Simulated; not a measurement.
## A series of single points on Sb

System: Sb (Fm-3m, 1 atom in the cell).
Method: DFT, revPBE, plane waves (420 eV) with PAW, scalar-relativistic, no spin polarisation.

The 5 runs differ only in the geometry, by an even scaling of the cell at fixed fractional positions.

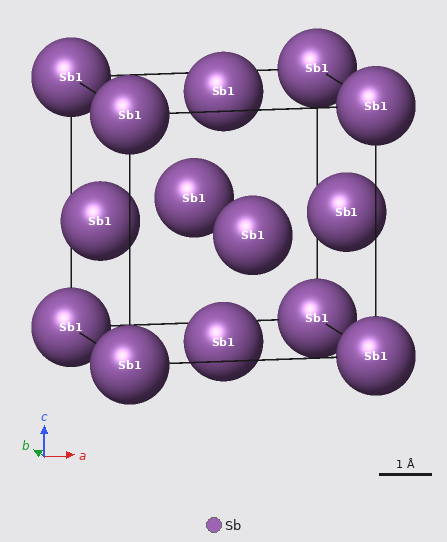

Figure 1. The structure of run 3 (spheres-only view of the cell 4 times as large as that of the calculation, set on its symmetry axes, seen slightly off an axis; atoms are numbered from 1 in the order of the input).

## Input of run 3
```yaml
crystal:
  lattice:
    - [0.0, 2.4387767854, 2.4387767854]
    - [2.4387767854, 0.0, 2.4387767854]
    - [2.4387767854, 2.4387767854, 0.0]
  atoms:
    - { symbol: Sb, position: [0.0, 0.0, 0.0] }
hamiltonian:
  xc: revpbe
  pseudopotentials:
    kind: paw
    paw:
      Sb: "pseudopotentials/Sb.paw"
basis:
  ecutwfc: 420
  fft_grid_basis: typed
kpoints:
  mp_grid: { grid: [13, 13, 13], shift: [0, 0, 0] }
magnetization:
  spin_polarized: false
scf:
  occupations: { method: fermi_dirac, width: 0.1 }
  lower_state_search: "off"
output:
  stress: true
```

Lattice vectors (Å) and fractional positions of run 3:
```
   0.000000    2.438777    2.438777
   2.438777    0.000000    2.438777
   2.438777    2.438777    0.000000
Sb  0.000000  0.000000  0.000000
```

Run 2 differs from it as follows:
```diff
-    - [0.0, 2.4387767854, 2.4387767854]
-    - [2.4387767854, 0.0, 2.4387767854]
-    - [2.4387767854, 2.4387767854, 0.0]
+    - [0.0, 2.3745683975, 2.3745683975]
+    - [2.3745683975, 0.0, 2.3745683975]
+    - [2.3745683975, 2.3745683975, 0.0]
```

## Results, with one run withheld

```tsv
run	volume per atom (Å³)	free energy per atom, from the lowest run given (meV)	pressure (GPa)
1	25.663	31.63	5.69
2	26.778	?	?
3	29.010	0.00	−1.85
4	30.126	18.63	−3.44
5	31.241	47.12	−4.69
```

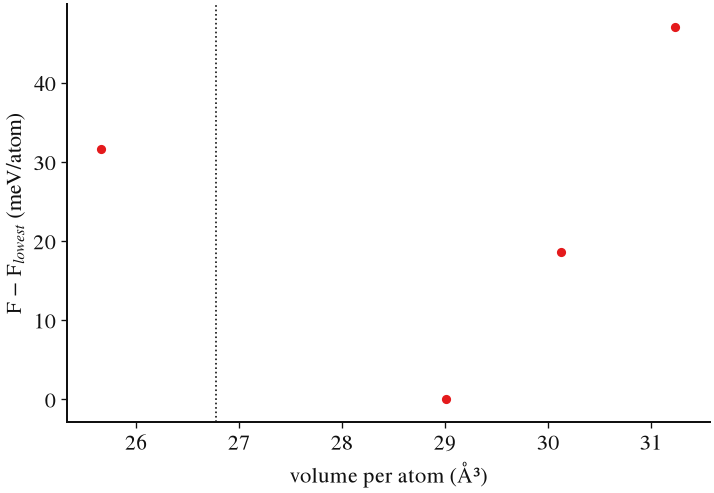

Figure 2. Free energy per atom of the runs given; the dotted line marks run 2.

What should run 2 give?

A quadratic polynomial in V^(−2/3) (the Birch–Murnaghan form), fitted to the 4 runs given, misses them by at most 0.13 meV per atom. With x = V^(−2/3) − 0.10624 Å⁻², it reads F = −1.3184 − 4047 x + 9.0078e+05 x² (meV per atom). At run 2 it gives 3.58 meV per atom, and the run itself gives 3.09. The slope of the fit gives a pressure −dF/dV of 2.60 GPa there, and the run prints 2.62 GPa. The fit has its minimum at 27.986 Å³ per atom, where V d²F/dV² gives 53.9 GPa: the bulk modulus at this level, since symmetry fixes the shape and the positions.

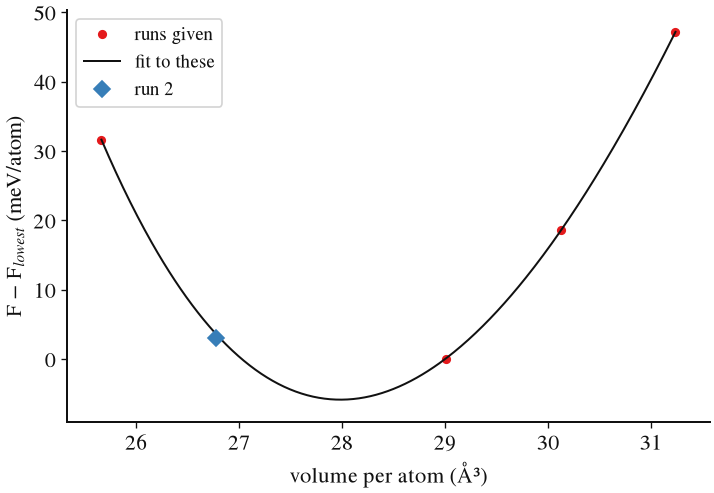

Figure 3. The fit and the withheld run.

## Output, shortened to warnings, some set-up lines, iterations and results (run 2)
```
Basis set: ecut = 420 eV, 531 PW (Γ)
Symmetry: 48 space group operations
k-points: 84 of 2197
Initial density: superposition of atomic densities (neutral atoms: chi_scale 0, normalization atom), corrected by the library's trained network
[...]
SCF iter   1: F=—  HF=-6490.339454 eV  |F-HF|=—  |Δ(HF+E_count)|=         —  Δρ=2.14e-3  dr2=5.67e-4  ethr=1.77e-3  ⟨swp⟩=5.0  Hψ=5877  notcnv=0
SCF iter   2: F=—  HF=-6490.338922 eV  |F-HF|=—  |Δ(HF+E_count)|=   5.32e-4  Δρ=1.02e-3  dr2=2.23e-4  ethr=3.78e-6  ⟨swp⟩=2.0  Hψ=2208  notcnv=0
SCF iter   3: F=—  HF=-6490.338935 eV  |F-HF|=—  |Δ(HF+E_count)|=   1.31e-5  Δρ=3.85e-4  dr2=2.17e-5  ethr=1.49e-6  ⟨swp⟩=1.4  Hψ=1089  notcnv=0
SCF iter   4: F=—  HF=-6490.338939 eV  |F-HF|=—  |Δ(HF+E_count)|=   4.33e-6  Δρ=5.02e-5  dr2=7.38e-7  ethr=1.45e-7  ⟨swp⟩=2.6  Hψ=1592  notcnv=0
SCF iter   5: F=-6490.338939 eV  HF=-6490.338939 eV  |F-HF|=7.31e-8  |Δ(HF+E_count)|=   1.67e-7  Δρ=1.49e-5  dr2=6.63e-8  ethr=4.92e-9  ⟨swp⟩=2.0  Hψ=1604  notcnv=0
SCF iter   6: F=-6490.338939 eV  HF=-6490.338939 eV  |F-HF|=2.46e-9  |Δ(HF+E_count)|=   3.87e-8  Δρ=2.84e-6  dr2=1.95e-9  ethr=4.42e-10  ⟨swp⟩=2.5  Hψ=3609  notcnv=0
SCF 1 converged in 6 iterations: F = -6490.338939 eV  dr2 = 1.95e-9
SCF converged after 6 iterations
Free energy (F): -6490.338939 eV
Harris-Foulkes:  -6490.338939 eV  (|F-HF|=2.46e-9)
Internal energy: -6490.313774 eV  (E = F + TS)
E sigma→0 (E₀):  -6490.326357 eV
Entropy (-TS):   -0.025165 eV (-25.165 meV/atom)
Fermi energy:    11.833428 eV
--- Per-component energies (eV) ---
  E_band       = -142.309970
  E_kinetic    = 206.321789
  E_local      = -1427.966344  (includes V_loc(G=0)·N_el)
  E_nonlocal   = 361.095461
  E_hartree    = 653.461120
  E_xc         = -138.605266
  E_vxc        = -96.157289  (∫ρ·V_xc dr)
  E_paw        = -4580.688634  (= ΣΔE_a)
  E_vpaw       = -492.528049  (= ΣTr[D̂ρ^β])
  E_aug_tail   = -0.000001  (compensation charges beyond the density's cutoff)
  E_ewald      = -1563.924987
  E_core_change = -0.006912  (= ΣΔE_core)
  E_smearing   = -0.025165  (= −TS)
  E_closure    = -0.000000  (closes the sum)
  Σ components = -6490.338939   (vs F -6490.338939, Δ=0.00e0)
--- Stress (GPa, compression-positive) ---
        2.618206       0.000000       0.000000
        0.000000       2.618206       0.000000
       -0.000000      -0.000000       2.618206
  P = ⅓ Tr σ = 2.6182 GPa (26.182 kbar)
```

Run times: 5 timed runs behind this (revPBE equation of state) took 0.7 to 1.2 s of wall time each (median 0.75 s), on 2 threads (processor not recorded). The program was a development build.
